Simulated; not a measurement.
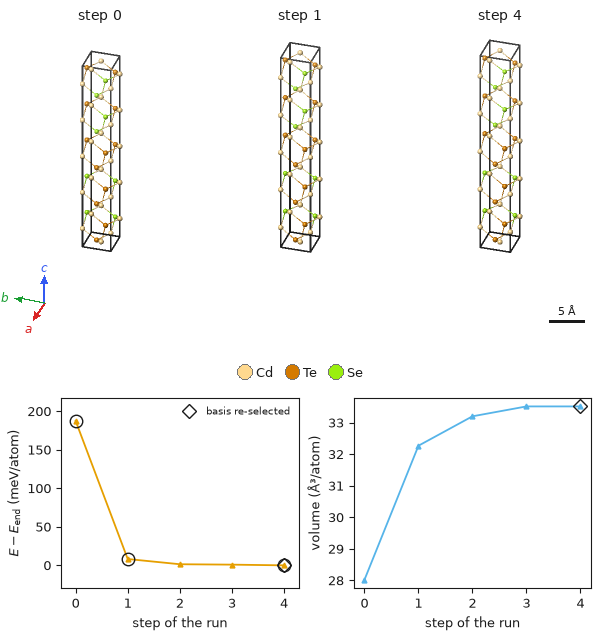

Frames of a relaxation of crystalline Cd5Te3Se2 (a generated structure, set up in I-4m2) (coarse preliminary run), marked on the history of the run. The picture is a ball-and-stick view of the conventional cell (2 times the calculation's cell), seen from a free direction. Lengths and directions refer to the drawn axes.

Level of theory: DFT PBE, scalar-relativistic, plane waves, PAW.

Input
```yaml
crystal:
  lattice:
    - [-2.14772512, 2.14772512, 15.18670997]
    - [2.14772512, -2.14772512, 15.18670997]
    - [2.14772512, 2.14772512, -15.18670997]
  atoms:
    - { symbol: Cd, position: [0.9, 0.9, 0.0] }
    - { symbol: Cd, position: [0.5, 0.5, 0.0] }
    - { symbol: Cd, position: [0.1, 0.1, 0.0] }
    - { symbol: Cd, position: [0.7, 0.7, 0.0] }
    - { symbol: Cd, position: [0.3, 0.3, 0.0] }
    - { symbol: Te, position: [0.55, 0.05, 0.5] }
    - { symbol: Te, position: [0.75, 0.25, 0.5] }
    - { symbol: Te, position: [0.95, 0.45, 0.5] }
    - { symbol: Se, position: [0.15, 0.65, 0.5] }
    - { symbol: Se, position: [0.35, 0.85, 0.5] }
basis:
  ecutwfc: 420
kpoints:
  mp_grid: { grid: [6, 6, 6] }
hamiltonian:
  xc: pbe
scf:
  occupations: { method: gaussian, width: 0.1 }
  lower_state_search: "off"
output:
  forces: true
  stress: true
  eigenvalues: true
relax:
  adjacent_minimum: "off"
  f_tol: 0.04
  max_steps: 70
  cell: { stress_tol: 0.4 }
```

Command:
```bash
dft run input.yaml --threads 4 --pin off --max-ram 8192MiB --backend cpu --events-out ev --progress --plain --runs-dir out
```

Q: Describe the path.

A: After 3 accepted moves (4 points after the start) the energy has fallen by 188 meV per atom. The largest force component goes from 1.1 to 0.0026 eV/Å. Pressure: 11.14 GPa at the start and 0.03 GPa at the end. At 1 point the geometry stayed and the basis and grid were re-selected for the new cell (energy shift of 0.9 meV per atom at most each time). The largest moves relative to the cell, 0.18 Å, are those of Cd1 and Cd3. Cd3 goes along +c. Largest moves by element: Cd 0.18 Å, Te 0.09 Å, Se 0.05 Å. Cell: a = b 4.295 → 4.564 Å (+6.3 %), c 30.373 → 32.178 Å (+5.9 %). Volume +19.6 %. Among the contacts that change: Cd2–Te6 2.630 → 2.846 Å, Cd1–Te8 2.630 → 2.844 Å, Cd1–Se10 2.630 → 2.717 Å. Among the angles between lasting bonds that change: Se9–Cd3–Se9 109.5° → 114.3°, Cd3–Se9–Cd3 109.5° → 114.3°, Te6–Cd2–Te6 109.5° → 106.6°. The space group stays I-4m2 (No. 119). Energy changes below include the shifts from bases selected anew. From step 0 to 1: Cd atoms move most (0.13 Å), volume +15.2 %, energy −179 meV per atom. From step 1 to 4: Cd atoms move most (0.05 Å), volume +3.9 %, energy −8.2 meV per atom.

The PBE cell relaxation behind this (10 atoms in its input) took 4.6 min (wall time) on 4 threads of Arm Neoverse N1, with a peak memory of 1.4 GiB. The host was shared, so the time is rough. The program was a development build.
